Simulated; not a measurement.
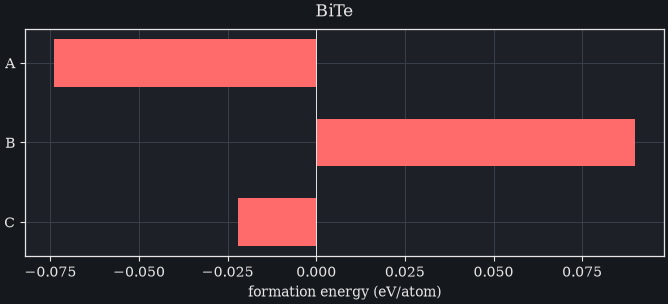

Plotted: formation energy of each starting structure type for BiTe. The labels are replaced by letters. In alphabetical order the cases are: FeB type; hexagonal BN; nickel arsenide type.

Method: a formula put on the sites of a structure type, uncorrected energy per atom over the elements' standard states (H N O F Cl as gases), plane-wave PAW DFT, cell and atoms relaxed at 0 K and 0 GPa, spin start parallel or as listed, metals to 4 meV/atom. Level: PBE, no spin polarisation.

wave cutoff 420 eV.

The names give the starting types; a cell can relax into another structure.

> Which letter stands for which starting structure type?

A: FeB type (−0.074 eV/atom); B: hexagonal BN (0.090 eV/atom); C: nickel arsenide type (−0.022 eV/atom).

Time and hardware: 3 timed runs behind this (PBE cell relaxation; inputs of 4 atoms) took 69 s to 2.8 min of wall time each, on one thread of Intel Xeon 6975P-C (Granite Rapids). The hosts were shared with other jobs. The program was a development build.
